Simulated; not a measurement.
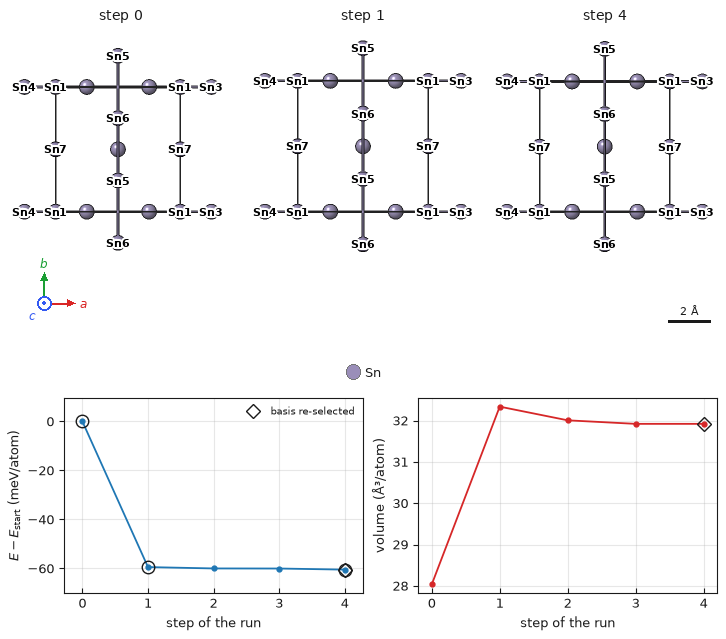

Frames of a relaxation of solid Sn (a generated structure, set up in Pm-3n), marked on the history of the run. A ball-and-stick model of the cell of the calculation, seen along the c axis.

Phase: A15.

Level of theory: DFT, BLYP, plane waves (420 eV) with PAW, scalar-relativistic. Settings: plane-wave cutoff 420 eV; k-point mesh 4 × 4 × 4; occupations fermi dirac; smearing width 0.1 eV; no spin polarisation; cell and atoms relaxed; force threshold 0.01 eV/Å; at most 60 steps.

Question: Describe the path.

Answer: The atoms keep their places relative to the cell (all moves are under 0.005 Å). The drawn cell changes as follows: a = b = c 6.076 → 6.344 Å (+4.4 %); the volume changes by +13.9 %. Some distances before and after: Sn–Sn 3.038 → 3.172 Å. The space group stays Pm-3n (No. 223). The energy falls by 60.5 meV per atom in 3 accepted moves (4 points after the start). All forces vanish by symmetry, so only the cell relaxes. The pressure goes from 5.62 to −0.01 GPa. The SCF was repeated once at an unchanged geometry on a basis and grid sized afresh for the cell, which shifted the energy by 0.4 meV per atom at most. Energy changes below include the shifts from bases selected anew. From step 0 to 1: volume +15.3 %, energy −59.4 meV per atom. From step 1 to 4: volume −1.3 %, energy −1.0 meV per atom.

| step | E − E(0), meV/atom | pressure, GPa | volume, Å³/atom | note |
| --- | --- | --- | --- | --- |
| 0 | 0.00 | 5.62 | 28.035 |  |
| 1 | -59.43 | -0.41 | 32.338 |  |
| 2 | -59.98 | -0.08 | 32.007 |  |
| 3 | -60.01 | 0.00 | 31.921 |  |
| 4 | -60.46 | -0.01 | 31.921 | same geometry, new basis |

Cost: the BLYP relaxation behind this (8 atoms in its input) took 13 s (wall time) on 4 threads of Arm Neoverse V1, with a peak memory of 0.75 GiB. Launch command: `dft run input.yaml --threads 4 --pin off --max-ram 8192MiB --backend cpu --events-out ev --progress --plain --runs-dir out`. The host was shared, and the program was a development build.
